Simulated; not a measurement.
# Geometry relaxation, with input and output: Al$_{2}$Ru

- system: Al$_{2}$Ru (3 atoms in the cell)
- method: DFT PBE, scalar-relativistic, plane waves, PAW, no spin polarisation

The structure was made by a generator, so it may or may not be a known phase. Figures and captions count atoms from 1; the log counts them from 0 in places.

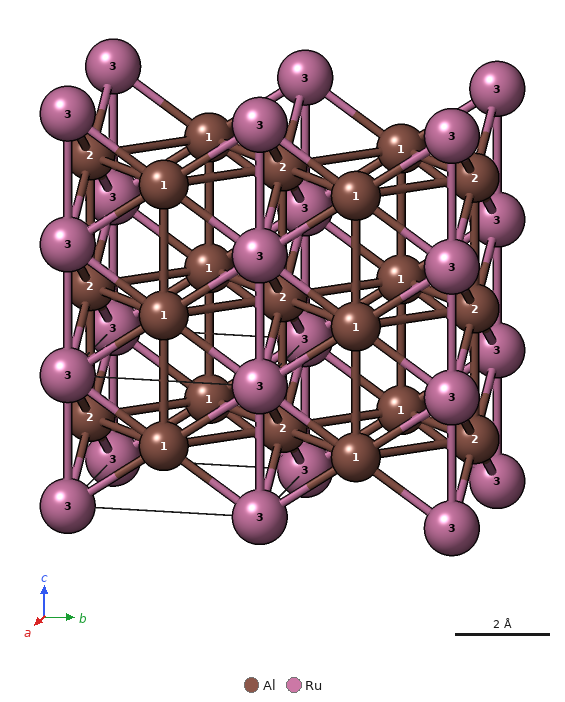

**Figure 1.** The input geometry (ball-and-stick view of the cell of the calculation, repeated 1 × 2 × 3, seen slightly off an axis; atoms are numbered from 1 in the order of the input).

Input:
```yaml
crystal:
  lattice:
    - [4.2039207837, 0.0, 0.0]
    - [0.0, 4.2039207837, 0.0]
    - [0.0, 0.0, 2.8728880935]
  atoms:
    - { symbol: Al, position: [0.0, 0.5, 0.5] }
    - { symbol: Al, position: [0.5, 0.0, 0.5] }
    - { symbol: Ru, position: [0.0, 0.0, 0.0] }
basis:
  ecutwfc: 420
kpoints:
  mp_grid: { grid: [12, 12, 16] }
hamiltonian:
  xc: pbe
scf:
  occupations: { method: gaussian, width: 0.1 }
output:
  forces: true
  stress: true
  eigenvalues: true
  write_density: true
  write_potential: true
  elf: true
  volumetric_format: npy
relax:
  adjacent_minimum: "off"
  f_tol: 0.01
  max_steps: 80
  cell: { stress_tol: 0.05 }
```

Hardware: 1 thread of Intel Xeon @ 2.50GHz (Skylake/Cascade Lake), 32 GiB of memory available, shared host.

Launched with:
```bash
dft run input.yaml --threads 1 --pin off --max-ram 2560MiB --backend cpu --events-out ev --progress --plain --runs-dir out
```

What the program printed:
```
Engine: dft, x86_64-unknown-linux-gnu
Pseudopotentials: kind: paw
Pseudopotential: Al, paw, valence charge 3, recommended cutoff 420 eV (normal), Al.paw
Pseudopotential: Ru, paw, valence charge 16, recommended cutoff 420 eV (normal), Ru.paw
Functional definition: PBE
  parameter kappa = 0.804
  parameter beta = 0.06672455060314922
  exchange = pbe_x(kappa = kappa, mu = beta*pi^2/3)
  correlation = pbe_c(beta = beta)
Crystal: 3 atoms, lattice volume = 50.772 Å³
Basis set: ecut = 420 eV, 981 PW (Γ), exchange–correlation on 60×60×40 points (8 copies of the dense FFT grid, shifted against one another)
Bands: 15, of which v1, the nominal top of the filled ones, is band 11 counted from 1 (10 counted from 0)
Symmetry: 16 space group operations
Space group: P4/mmm (ITA 123), of the structure as read, at distance tolerance 3.7e-5 Å
k-points: 252 of 2304
Non-local potential: Al, projectors of the file, l = 0: 2, l = 1: 2, l = 2: 1
Non-local potential: Ru, projectors of the file, l = 0: 3, l = 1: 2, l = 2: 2, l = 3: 1
PAW form: soft (Blöchl's): semilocal exchange-correlation on the pseudo side does not see the compensation charge
PAW one-centre angular grid: Al, 110 points (default); XC on 64 Gauss nodes
PAW one-centre angular grid: Ru, 590 points (default); XC on 64 Gauss nodes
Initial density: superposition of atomic densities (neutral atoms: chi_scale 0, normalization atom), corrected by the library's trained network
Initial wavefunctions: pseudopotential atomic-orbital guess
Functional: x = pbe(κ = 0.804, μ = 0.2195149727645171), c = pbe(β = 0.06672455060314922)
SCF iter   1: F=—  HF=-6955.175351 eV  |F-HF|=—  |Δ(HF+E_count)|=         —  Δρ=4.15e-3  dr2=3.88e-3  ethr=1.77e-3  ⟨swp⟩=5.4  Hψ=20189  notcnv=0
preconditioner: auto → Kerker (q_TF=auto, 2.373 Å⁻¹)  [metal: Δε(μ)=0.017 eV  Ē_g=6.662 eV  σ=0.100 eV  W_gap=0.10  n_scr=10 (ndim 8)  ℏωp=19.5 eV  f_vac=0.000  D(μ)=1.17/eV (n_scr^D=4)]
SCF iter   2: F=—  HF=-6955.174644 eV  |F-HF|=—  |Δ(HF+E_count)|=   7.07e-4  Δρ=1.93e-3  dr2=9.05e-4  ethr=1.77e-5  ⟨swp⟩=2.1  Hψ=6979  notcnv=0
SCF iter   3: F=—  HF=-6955.174550 eV  |F-HF|=—  |Δ(HF+E_count)|=   9.41e-5  Δρ=3.28e-4  dr2=3.66e-5  ethr=4.11e-6  ⟨swp⟩=2.5  Hψ=6372  notcnv=0
SCF iter   4: F=—  HF=-6955.174702 eV  |F-HF|=—  |Δ(HF+E_count)|=   1.52e-4  Δρ=8.50e-5  dr2=4.47e-6  ethr=1.66e-7  ⟨swp⟩=2.1  Hψ=5022  notcnv=0
SCF iter   5: F=—  HF=-6955.174705 eV  |F-HF|=—  |Δ(HF+E_count)|=   3.63e-6  Δρ=2.44e-5  dr2=6.06e-7  ethr=2.03e-8  ⟨swp⟩=2.0  Hψ=4941  notcnv=0
SCF iter   6: F=-6955.174705 eV  HF=-6955.174705 eV  |F-HF|=1.74e-8  |Δ(HF+E_count)|=   1.13e-7  Δρ=6.42e-6  dr2=3.62e-8  ethr=4.55e-10  ⟨swp⟩=10.0  Hψ=27210  notcnv=0
SCF 1 converged in 6 iterations: F = -6955.174705 eV  dr2 = 3.62e-8
  greatest PAW one-centre occupation: 0.999 electrons in one spin orbital (limit 2), on the Ru atom at site 2 (counted from 0), in its partial waves of l = 0
relax step   1: F+E_penalty+E_count = -6955.17470536 eV  Δ(F+E_penalty+E_count) = +0.000e0 eV  max|allowed force component| = 3.386e-30 eV/Å  Δτ_max = 0.0000 Å  P = +0.111 GPa  Ω = 50.772 Å³  (6 SCF iters, dr2 threshold 1.00e-7 eV, accepted)
Crystal: 3 atoms, lattice volume = 50.845 Å³
Basis set: ecut = 420 eV, 997 PW (Γ), exchange–correlation on 60×60×40 points (8 copies of the dense FFT grid, shifted against one another)
Initial density: handed on by an earlier stage of this run
Initial wavefunctions: those handed on with the density
iter 1 solved again at ethr=1.29e-6 eV; its pass at ethr=3.10e-3 eV (dr2=2.85e-4 eV) is discarded
SCF iter   1: F=—  HF=-6955.175341 eV  |F-HF|=—  |Δ(HF+E_count)|=         —  Δρ=8.77e-4  dr2=4.41e-4  ethr=1.29e-6  ⟨swp⟩=2.7  Hψ=25005  notcnv=0
eigensolver tolerance schedule calibrated: the retry pair's looser diagonalisation under-reported the residual by θ = 0.36 (0.11/decade); ethr = c·dr2/N_el runs at the constant in force after the calibration composes with the one it found (an armed cap, an earlier calibration), c = 9.1e-2
preconditioner: auto → Kerker (q_TF=auto, 2.373 Å⁻¹)  [metal: Δε(μ)=0.008 eV  Ē_g=6.658 eV  σ=0.100 eV  W_gap=0.05  n_scr=10 (ndim 8)  ℏωp=19.5 eV  f_vac=0.000  D(μ)=1.19/eV (n_scr^D=4)]
SCF iter   2: F=—  HF=-6955.175265 eV  |F-HF|=—  |Δ(HF+E_count)|=   7.65e-5  Δρ=4.63e-4  dr2=1.80e-4  ethr=1.29e-6  ⟨swp⟩=1.0  Hψ=3787  notcnv=0
SCF iter   3: F=—  HF=-6955.175342 eV  |F-HF|=—  |Δ(HF+E_count)|=   7.77e-5  Δρ=8.32e-5  dr2=7.73e-6  ethr=7.40e-7  ⟨swp⟩=2.4  Hψ=5951  notcnv=0
SCF iter   4: F=—  HF=-6955.175340 eV  |F-HF|=—  |Δ(HF+E_count)|=   2.05e-6  Δρ=2.14e-5  dr2=3.14e-7  ethr=3.18e-8  ⟨swp⟩=2.4  Hψ=5302  notcnv=0
iter 5 did not close the SCF: its close was put off for the readings that it lacked (scf_convergence_deferred on its scf_iter line)
SCF iter   5: F=-6955.175340 eV  HF=-6955.175340 eV  |F-HF|=1.08e-8  |Δ(HF+E_count)|=   9.74e-8  Δρ=7.89e-6  dr2=5.16e-8  ethr=1.29e-9  ⟨swp⟩=2.4  Hψ=5819  notcnv=0
SCF iter   6: F=-6955.175340 eV  HF=-6955.175340 eV  |F-HF|=1.49e-10  |Δ(HF+E_count)|=   1.87e-8  Δρ=1.68e-6  dr2=1.68e-9  ethr=2.13e-10  ⟨swp⟩=6.0  Hψ=22036  notcnv=0
SCF 2 converged in 6 iterations: F = -6955.175340 eV  dr2 = 1.68e-9
relax step   2: F+E_penalty+E_count = -6955.17534029 eV  Δ(F+E_penalty+E_count) = -6.349e-4 eV  max|allowed force component| = 7.889e-31 eV/Å  Δτ_max = 0.0000 Å  P = +0.224 GPa  Ω = 50.845 Å³  energy of the carried Pulay correction = -9.933e-6 eV  (6 SCF iters, dr2 threshold 3.00e-7 eV, accepted)
Crystal: 3 atoms, lattice volume = 50.896 Å³
iter 1 solved again at ethr=2.67e-7 eV; its pass at ethr=3.10e-3 eV (dr2=5.86e-5 eV) is discarded
SCF iter   1: F=—  HF=-6955.175679 eV  |F-HF|=—  |Δ(HF+E_count)|=         —  Δρ=3.65e-4  dr2=7.70e-5  ethr=2.67e-7  ⟨swp⟩=2.9  Hψ=22852  notcnv=0
preconditioner: auto → Kerker (q_TF=auto, 2.372 Å⁻¹)  [metal: Δε(μ)=0.012 eV  Ē_g=6.648 eV  σ=0.100 eV  W_gap=0.07  n_scr=10 (ndim 8)  ℏωp=19.5 eV  f_vac=0.000  D(μ)=1.19/eV (n_scr^D=4)]
SCF iter   2: F=—  HF=-6955.175792 eV  |F-HF|=—  |Δ(HF+E_count)|=   1.14e-4  Δρ=1.97e-4  dr2=3.39e-5  ethr=2.67e-7  ⟨swp⟩=1.0  Hψ=3785  notcnv=0
SCF iter   3: F=—  HF=-6955.175781 eV  |F-HF|=—  |Δ(HF+E_count)|=   1.13e-5  Δρ=3.63e-5  dr2=1.98e-6  ethr=1.54e-7  ⟨swp⟩=2.3  Hψ=5389  notcnv=0
iter 4 did not close the SCF: its close was put off for the readings that it lacked (scf_convergence_deferred on its scf_iter line)
SCF iter   4: F=-6955.175781 eV  HF=-6955.175781 eV  |F-HF|=2.75e-8  |Δ(HF+E_count)|=   4.88e-7  Δρ=1.16e-5  dr2=9.34e-8  ethr=8.99e-9  ⟨swp⟩=2.4  Hψ=5259  notcnv=0
iter 5 did not close the SCF: its close was put off for the readings that it lacked (scf_convergence_deferred on its scf_iter line)
SCF iter   5: F=-6955.175781 eV  HF=-6955.175781 eV  |F-HF|=2.12e-9  |Δ(HF+E_count)|=   3.39e-8  Δρ=3.88e-6  dr2=1.15e-8  ethr=4.25e-10  ⟨swp⟩=2.4  Hψ=5384  notcnv=0
SCF iter   6: F=-6955.175781 eV  HF=-6955.175781 eV  |F-HF|=2.73e-11  |Δ(HF+E_count)|=   4.25e-9  Δρ=8.04e-7  dr2=5.09e-10  ethr=5.24e-11  ⟨swp⟩=5.5  Hψ=20574  notcnv=0
SCF 3 converged in 6 iterations: F = -6955.175781 eV  dr2 = 5.09e-10
relax step   3: F+E_penalty+E_count = -6955.17578058 eV  Δ(F+E_penalty+E_count) = -4.403e-4 eV  max|allowed force component| = 4.191e-31 eV/Å  Δτ_max = 0.0000 Å  P = -0.031 GPa  Ω = 50.896 Å³  energy of the carried Pulay correction = -3.285e-5 eV  (6 SCF iters, dr2 threshold 3.00e-7 eV, accepted)
Initial wavefunctions: pseudopotential atomic-orbital guess (no wavefunctions were taken with the density)
iter 1 solved again at ethr=4.28e-8 eV; its pass at ethr=3.10e-3 eV (dr2=9.43e-6 eV) is discarded
SCF iter   1: F=—  HF=-6955.175681 eV  |F-HF|=—  |Δ(HF+E_count)|=         —  Δρ=1.06e-5  dr2=1.54e-8  ethr=4.28e-8  ⟨swp⟩=3.7  Hψ=31702  notcnv=0
preconditioner: auto → Kerker (q_TF=auto, 2.372 Å⁻¹)  [metal: Δε(μ)=0.011 eV  Ē_g=6.649 eV  σ=0.100 eV  W_gap=0.06  n_scr=10 (ndim 8)  ℏωp=19.5 eV  f_vac=0.000  D(μ)=1.19/eV (n_scr^D=4)]
SCF iter   2: F=—  HF=-6955.175810 eV  |F-HF|=—  |Δ(HF+E_count)|=   1.29e-4  Δρ=4.85e-6  dr2=2.88e-9  ethr=7.00e-11  ⟨swp⟩=3.0  Hψ=7645  notcnv=0
SCF iter   3: F=—  HF=-6955.175810 eV  |F-HF|=—  |Δ(HF+E_count)|=   3.78e-9  Δρ=2.33e-6  dr2=8.34e-10  ethr=1.31e-11  ⟨swp⟩=1.2  Hψ=4081  notcnv=0
SCF iter   4: F=—  HF=-6955.175810 eV  |F-HF|=—  |Δ(HF+E_count)|=   1.29e-9  Δρ=3.22e-7  dr2=9.35e-11  ethr=3.79e-12  ⟨swp⟩=2.5  Hψ=5656  notcnv=0
iter 5 did not close the SCF: its close was put off for the readings that it lacked (scf_convergence_deferred on its scf_iter line)
SCF iter   5: F=-6955.175810 eV  HF=-6955.175810 eV  |F-HF|=0.00e0  |Δ(HF+E_count)|=  1.00e-11  Δρ=9.45e-8  dr2=7.10e-12  ethr=1.00e-12  ⟨swp⟩=1.0  Hψ=3804  notcnv=0
SCF iter   6: F=-6955.175810 eV  HF=-6955.175810 eV  |F-HF|=1.82e-12  |Δ(HF+E_count)|=  2.73e-12  Δρ=2.11e-8  dr2=1.94e-13  ethr=1.00e-12  ⟨swp⟩=4.1  Hψ=15956  notcnv=0
SCF 4 converged in 6 iterations: F = -6955.175810 eV  dr2 = 1.94e-13
relax step   4: F+E_penalty+E_count = -6955.17580980 eV  Δ(F+E_penalty+E_count) = -2.922e-5 eV  max|allowed force component| = 9.039e-31 eV/Å  Δτ_max = 0.0000 Å  P = -0.031 GPa  Ω = 50.896 Å³  stress off target by 4.05e-2 GPa  SCF on the basis re-selected at this cell (its energy is not comparable with the rows above)  (6 SCF iters)
```

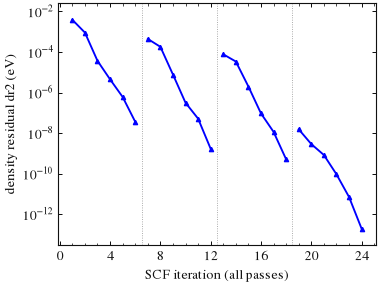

**Figure 2.** Convergence of the self-consistent field: density residual dr2 against the SCF iteration. The dotted lines part the SCF passes of the relaxation: geometry steps, rejected trials and re-solves on a re-selected basis. The passes take 6, 6, 6 and 6 iterations.

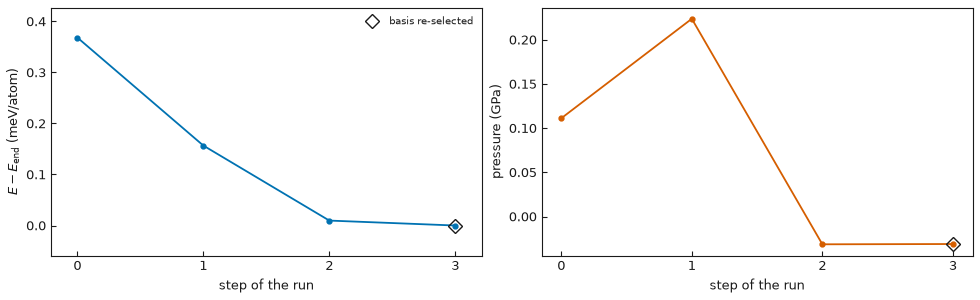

**Figure 3.** Progress of the relaxation, step by step (the first geometry is step 0 here and step 1 in the log). The atoms keep their places relative to the cell (all moves are under 0.005 Å). Cell: a = b 4.204 → 4.218 Å (+0.3 %), c 2.873 → 2.861 Å (−0.4 %). Volume +0.2 %. Among the contacts that change: Al1–Al1 2.873 → 2.861 Å, Ru3–Ru3 2.873 → 2.861 Å, Al1–Al2 2.973 → 2.982 Å. The space group stays P4/mmm (No. 123). Over 2 geometry steps the energy falls by 0.4 meV per atom. All forces vanish by symmetry, so only the cell relaxes. Pressure: 0.11 GPa at the start and −0.03 GPa at the end. A last SCF at the same geometry on a re-selected plane-wave basis shifts the energy by next to nothing (0.0 meV per atom). (Atoms are counted from 1 in the order of the input.)

```
basis re-selected at this cell: Δ(F+E_penalty+E_count) = -2.922e-5 eV, ΔP = +0.000 GPa vs the last step (what re-selecting the basis moved, of the pressure what is left beyond the Pulay correction that the steps carried, after the strain that the cell walked since its last selection, with what the two solves' SCF thresholds leave and, on support functions, any second-order correction that the steps lacked; it is no measure of the basis error at this ecutwfc). This SCF's stress stands 4.05e-2 GPa from its target on what of the cell is left free (relax.cell.stress_tol is 5.00e-2 GPa) and its largest allowed force component is 9.04e-31 eV/Å (relax.f_tol is 1.00e-2 eV/Å): within both
SCF converged after 6 iterations
Free energy (F): -6955.175810 eV
Harris-Foulkes:  -6955.175810 eV  (|F-HF|=1.82e-12)
Internal energy: -6955.169859 eV  (E = F + TS)
E sigma→0 (E₀):  -6955.172835 eV
Entropy (-TS):   -0.005951 eV (-1.984 meV/atom)
Fermi energy:    10.724046 eV
--- Per-component energies (eV) ---
  E_band       = -207.717550
  E_kinetic    = 564.080356
  E_local      = -2523.240039  (includes V_loc(G=0)·N_el)
  E_nonlocal   = 365.050138
  E_hartree    = 957.625703
  E_xc         = -270.878198
  E_vxc        = -298.236994  (∫ρ·V_xc dr)
  E_paw        = -4396.561577  (= ΣΔE_a)
  E_vpaw       = -230.622253  (= ΣTr[D̂ρ^β])
  E_aug_tail   = -0.000181  (compensation charges beyond the density's cutoff)
  E_ewald      = -1651.246061
  E_smearing   = -0.005951  (= −TS)
  E_closure    = -0.000000  (closes the sum)
  Σ components = -6955.175810   (vs F -6955.175810, Δ=0.00e0)
--- Forces (eV/Å), atoms counted from 1 ---
  atom   1  Al     0.00000000    -0.00000000     0.00000000
  atom   2  Al     0.00000000     0.00000000     0.00000000
  atom   3  Ru     0.00000000     0.00000000     0.00000000
  max |Σ_I F_I| component: 2.02e-30 eV/Å
--- Stress (GPa, compression-positive) ---
       -0.026420       0.000000       0.000000
        0.000000      -0.026420       0.000000
        0.000000       0.000000      -0.040455
  P = ⅓ Tr σ = -0.0311 GPa (-0.311 kbar)
--- Band table (eV; the first three rows and the last of 252) ---
  k-point 0: bands = ["-61.3218", "-31.3876", "-31.3876", "-31.2321", "1.2957", "5.6286", "6.9935", "8.8060", "9.3758", "9.3758", "10.1148", "10.1148", "13.7500", "14.6474", "16.9482"]
  k-point 1: bands = ["-61.3208", "-31.3864", "-31.3864", "-31.2445", "1.3743", "5.6772", "7.0787", "8.8349", "9.0582", "9.0582", "10.4357", "10.4357", "13.7496", "14.6503", "17.0580"]
  k-point 2: bands = ["-61.3178", "-31.3828", "-31.3828", "-31.2796", "1.6076", "5.8200", "7.3181", "8.5432", "8.5432", "8.9185", "10.9749", "10.9749", "13.7008", "14.6541", "16.3335"]
  k-point 251: bands = ["-61.2940", "-31.5490", "-31.3565", "-31.3565", "5.5514", "5.5514", "8.5439", "9.1989", "9.4161", "9.5217", "9.5217", "9.9286", "10.1938", "14.2622", "14.2622"]
--- Relaxed structure (3 steps of the walk, 3 accepted, 1 SCFs on fresh bases) ---
  F+E_penalty+E_count = -6955.17580980 eV   max|allowed force component| = 9.039e-31 eV/Å   (the final SCF, on the basis selected at the relaxed cell)
  cell:  # Å, volume = 50.8964 Å³
    - [4.217546353331006, -5.466287030790644e-35, 0.0]
    - [-5.466287030790644e-35, 4.217546353331006, 0.0]
    - [0.0, 0.0, 2.8613281089300657]
  atoms:
    - { symbol: Al, position: [-7.617555709462332e-35, 0.5, 0.5] }
    - { symbol: Al, position: [0.5, -3.0541805193772244e-35, 0.5] }
    - { symbol: Ru, position: [-1.6815888445555455e-34, 1.5293272083112026e-35, 0.0] }
```

Trajectory as extended XYZ (Å, eV, eV/Å), 4 frames, from step=1 to step=4:
```
3
Lattice="4.2039 0.0000 0.0000 0.0000 4.2039 0.0000 0.0000 0.0000 2.8729" Properties=species:S:1:pos:R:3:forces:R:3 step=1 energy=-6955.17471 pressure_GPa=0.11
Al    0.0000    2.1020    1.4364    0.0000   0.0000   0.0000
Al    2.1020    0.0000    1.4364    0.0000   0.0000   0.0000
Ru    0.0000    0.0000    0.0000    0.0000   0.0000   0.0000
3
Lattice="4.2224 0.0000 0.0000 0.0000 4.2224 0.0000 0.0000 0.0000 2.8519" Properties=species:S:1:pos:R:3:forces:R:3 step=2 energy=-6955.17534 pressure_GPa=0.22
Al    0.0000    2.1112    1.4260    0.0000   0.0000   0.0000
Al    2.1112    0.0000    1.4260    0.0000   0.0000   0.0000
Ru    0.0000    0.0000    0.0000    0.0000   0.0000   0.0000
3
Lattice="4.2175 0.0000 0.0000 0.0000 4.2175 0.0000 0.0000 0.0000 2.8613" Properties=species:S:1:pos:R:3:forces:R:3 step=3 energy=-6955.17578 pressure_GPa=-0.03
Al    0.0000    2.1088    1.4307    0.0000   0.0000   0.0000
Al    2.1088    0.0000    1.4307    0.0000   0.0000   0.0000
Ru    0.0000    0.0000    0.0000    0.0000   0.0000   0.0000
3
Lattice="4.2175 0.0000 0.0000 0.0000 4.2175 0.0000 0.0000 0.0000 2.8613" Properties=species:S:1:pos:R:3:forces:R:3 step=4 energy=-6955.17581 pressure_GPa=-0.03
Al    0.0000    2.1088    1.4307    0.0000   0.0000   0.0000
Al    2.1088    0.0000    1.4307    0.0000   0.0000   0.0000
Ru    0.0000    0.0000    0.0000    0.0000   0.0000   0.0000
```

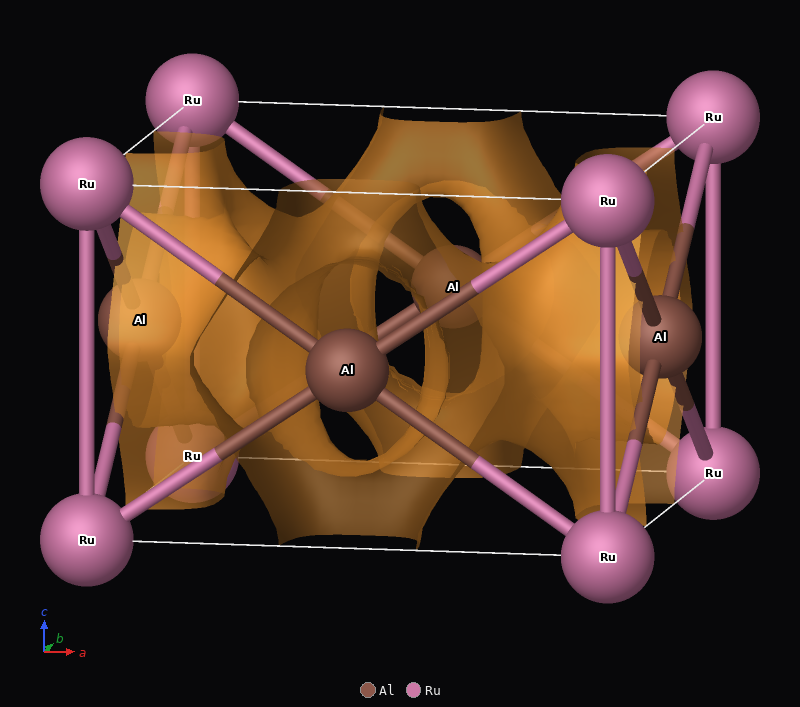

**Figure 4.** Isosurface of the ELF at 0.5 (orange), seen slightly off an axis. Core shells and regions of very low density are left out. Sticks mark near contacts. The outline is the cell set on symmetry axes. The ELF exceeds this value in one network that runs through the whole crystal, counted in one cell of 3 atoms. Along the contacts the grid gives the following. Al–Ru (2.55 Å): the ELF is about 0.40 at the midpoint; no shared electron pair. Al–Al (2.86 Å): the ELF is about 0.65 at the midpoint (no shared electron pair). The plotted fields are those of the smooth pseudo-waves, so they aren't physical inside the PAW spheres.

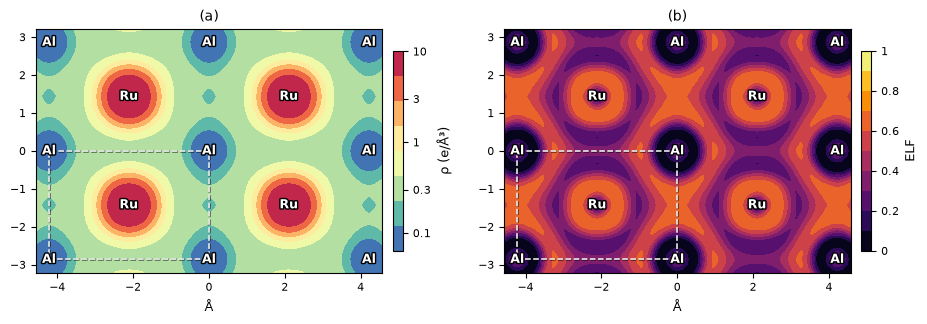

**Figure 5.** (a) valence electron density; (b) ELF on the (010) plane of the conventional cell. The section cuts through Al and Ru sites. Al–Ru (2.55 Å): ρ at the midpoint is about 0.39 e/Å³; the ELF is about 0.40 at the midpoint; no localised pair between them. Al–Al (2.86 Å): ρ at the midpoint is about 0.22 e/Å³; the ELF is about 0.65 at the midpoint (no shared electron pair). Ru–Ru (2.86 Å): ρ at the midpoint is about 0.32 e/Å³; the ELF is about 0.35 at the midpoint; no localised pair between them. Away from the nuclei the density in this plane falls to 0.22 e/Å³ at its lowest. The strong features right at Ru lie inside the PAW spheres (semicore, d or f shells) and say nothing about bonding.

Summary:

| quantity | value |
| --- | --- |
| outcome | converged |
| space group (tolerance 0.01 Å) | P4/mmm (123) |
| electrons treated | 22 |
| free energy | −6955.1758 eV |
| Fermi energy | 10.724 eV |
| gap on the k-point mesh | none (metallic) |
| pressure | −0.03 GPa |
| final volume | 50.90 Å³ |
| largest force (length of the vector) at the end | under 0.001 eV/Å |
| final cell | a = 4.218 Å, b = 4.218 Å, c = 2.861 Å, α = 90.00°, β = 90.00°, γ = 90.00° |
| wall time | 44 s |
| peak memory | 0.55 GiB |
